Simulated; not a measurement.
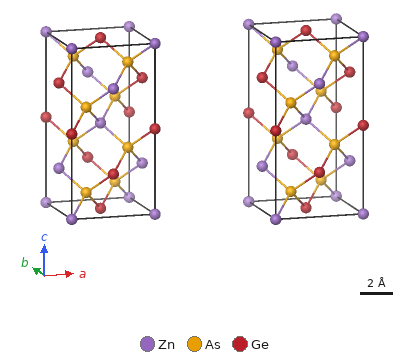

Two geometries of crystalline ZnGeAs2 (a generated structure, set up in I-42d), drawn at one scale. One is the start of a relaxation, the other its converged end. A ball-and-stick model of the conventional cell (2 times the calculation's cell), seen slightly off an axis. Lengths and directions refer to the drawn axes.

Level of theory: DFT, PBE, plane waves, PAW. Settings: plane-wave cutoff 420 eV; k-point mesh 6 × 6 × 6; occupations fermi dirac; smearing width 0.02 eV; no spin polarisation; cell and atoms relaxed; force threshold 0.005 eV/Å.

**Which geometry has the lower energy?**

The right one is the relaxed one. After 4 accepted moves (5 points after the start) the energy has fallen by 93.4 meV per atom. The largest force component goes from 0.2 to 0.00075 eV/Å. Pressure: 11.30 GPa at the start and 0.04 GPa at the end. The SCF was repeated once at an unchanged geometry on a basis and grid sized afresh for the cell, which shifted the energy by 1.1 meV per atom at most. The atoms keep their places relative to the cell (all moves are under 0.005 Å). The drawn cell changes as follows: a = b 5.470 → 5.747 Å (+5.1 %), c 10.940 → 11.360 Å (+3.8 %); the volume changes by +14.6 %. Some distances before and after: As–Zn 2.369 → 2.479 Å, As–Ge 2.369 → 2.479 Å. The space group stays I-42d (No. 122).
